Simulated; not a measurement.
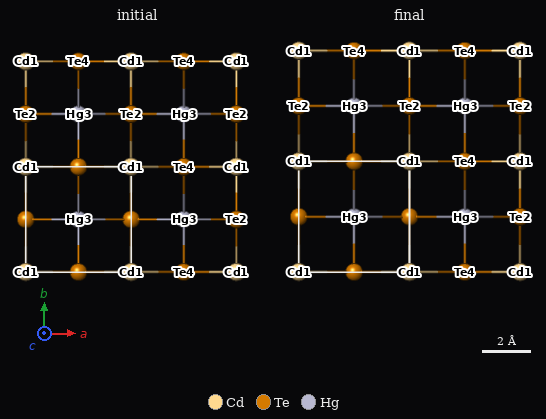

The structure of solid CdHgTe₂ (a generated structure, set up in P-4m2) before (left) and after (right) a relaxation, at one scale.

Style: ball-and-stick. Shown: the cell of the calculation, repeated 2 × 2 × 1 with one cell outlined, along the c axis.

Computed with DFT, PBE, plane waves, PAW.

The input:
```yaml
crystal:
  lattice:
    - [4.4695839337, 0.0, 0.0]
    - [0.0, 4.4695839337, 0.0]
    - [0.0, 0.0, 6.3209462171]
  atoms:
    - { symbol: Cd, position: [0.0, 0.0, 0.0] }
    - { symbol: Te, position: [0.0, 0.5, 0.25] }
    - { symbol: Hg, position: [0.5, 0.5, 0.5] }
    - { symbol: Te, position: [0.5, 0.0, 0.75] }
kpoints:
  mp_grid: { grid: [6, 6, 4] }
hamiltonian:
  xc: pbe
scf:
  occupations: { method: fermi_dirac, width: 0.02 }
relax:
  f_tol: 0.005
  cell: {}
```

Run as
```bash
dft run input.yaml --threads 2 --pin off --max-ram 2211MiB --backend cpu --events-out ev --progress --plain --runs-dir out
```

### Summarise the run.

Over 3 accepted moves (4 points after the start) the energy falls by 97.5 meV per atom. Largest force component: 0.14 eV/Å at the start, 0.00055 eV/Å at the end. The pressure goes from 7.23 to −0.01 GPa. The SCF was repeated once at an unchanged geometry on a basis and grid sized afresh for the cell, which shifted the energy by 0.8 meV per atom at most. The largest moves relative to the cell, 0.011 Å, are those of Te2 and Te4. Te2 goes along −c. Hg and Cd stay in place. Cell: a = b 4.470 → 4.697 Å (+5.1 %), c 6.321 → 6.626 Å (+4.8 %). Volume +15.8 %. Near-neighbour distances that change, for instance: Hg3–Te4 2.737 → 2.880 Å, Cd1–Te2 2.737 → 2.868 Å. The space group stays P-4m2 (No. 115). The run took 43 s on 2 threads of Intel(R) Xeon(R) Platinum 8259CL CPU @ 2.50GHz (Skylake/Cascade Lake) (shared host), peak memory 0.62 GiB.
